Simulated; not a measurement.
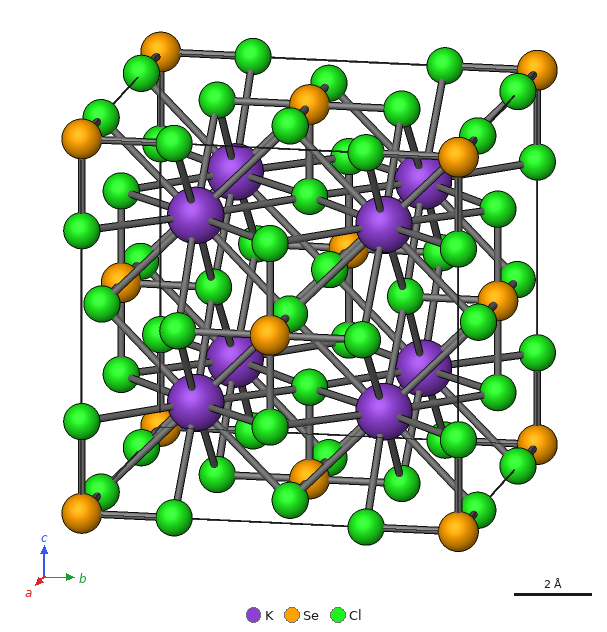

Shown here is a ball-and-stick view of the crystal, taken slightly off an axis. Atoms at the boundary of the conventional unit cell (the box) are drawn once for each face, edge or corner they touch. Cell: a = 10.02 Å, b = 10.02 Å, c = 10.02 Å, α = 90.00°, β = 90.00°, γ = 90.00°.

Provenance: a generated cell, made by putting these elements into a known structure type (the compound may or may not exist in this form); not relaxed. It was the input of a calculation with the program.

Notes on the structure:

Formula: K₂SeCl₆. The atoms follow space group Fm-3m (No. 225); the Bravais lattice is face-centred cubic. The cell comprises 4 formula units: 8 K, 4 Se, 24 Cl. Each K has twelve Cl in a cuboctahedral arrangement at about 3.5 Å. The coordination shell of Se holds six Cl in an octahedral arrangement at about 2.5 Å. Each Cl has four K and one Se in a distorted square pyramidal arrangement (about 3.5 Å to K, 2.5 Å to Se). With all bonds counted the structure is a three-dimensional framework. Leaving out the bonds to K, what remains is separate SeCl6 groups.

Method: DFT, PAW plane waves, PBE; a 420 eV plane-wave basis, k-points about 0.22 Å⁻¹ apart, cold smearing of 0.025 eV, no spin polarisation.

What does the calculation say: metal or gapped?

A semiconductor at this level, with a gap of 2.40 eV on the k-mesh.

Give the Bader charge of each element.

K +0.89 e; Se +1.19 e; Cl -0.49 e.

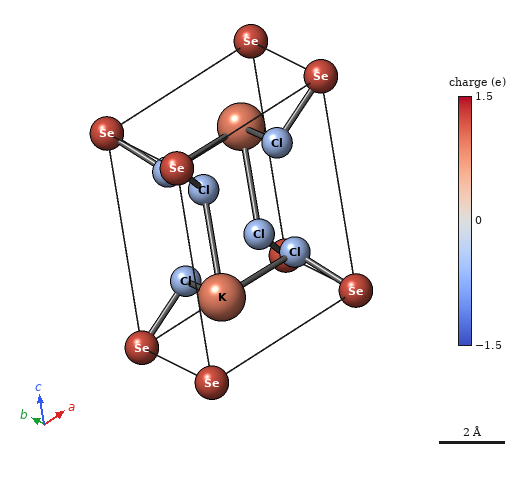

The atoms coloured by those charges. The run's cell of 9 atoms is drawn, so axes and origin can differ from the first picture.

Is this the optimised geometry for these settings?

No. The largest force is 0.31 eV/Å, on Cl. The pressure is -0.4 GPa, so the cell would contract.

Time and hardware: the run behind this (9 atoms in its input) took 58 s (wall time) on one thread (processor not recorded). The program was a development build.
